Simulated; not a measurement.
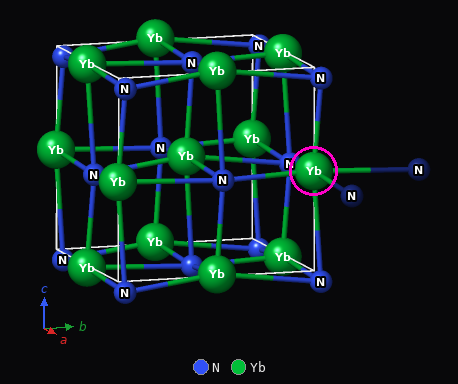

The image is a ball-and-stick drawing of a crystal, viewed slightly off an axis. Thin lines show the drawn cell (a repeat of the simulation cell), with boundary atoms drawn in all their periodic places. The neighbours of the ringed atom that lie outside the box are added in fainter colours.

Edges and angles: a = 4.86 Å, b = 4.90 Å, c = 4.94 Å, α = 89.76°, β = 89.71°, γ = 89.44°.

The bonds drawn are N–Yb up to 2.86 Å (cut-off distances).

**Work out the formula from the picture.**

YbN. The cell holds 4 Yb, 4 N, counting shared atoms by their share.

**Give the element and the coordination of the marked atom.**

It is an ytterbium atom, bonded to six N in a distorted octahedral arrangement at about 2.3 to 2.7 Å.

**Describe the connectivity.**

The bonds build a three-dimensional framework.

**Which higher symmetry does the arrangement come close to?**

It is a distorted form of a face-centred cubic structure, space group Fm-3m (No. 225) within 0.60 Å: rock salt (NaCl type).

The geometry is that of a known structure type with the cell strained and the atoms shaken on purpose, without relaxation. It went into a calculation with the program.

At this level of theory the cell isn't at rest (stretched, at -5 GPa and force components up to 1.0 eV/Å), so its distances can differ from those at equilibrium, the more so the softer the solid.

The run behind this (4 atoms in its input) needed 7.5 min on one thread (processor not recorded). The program was a development build.
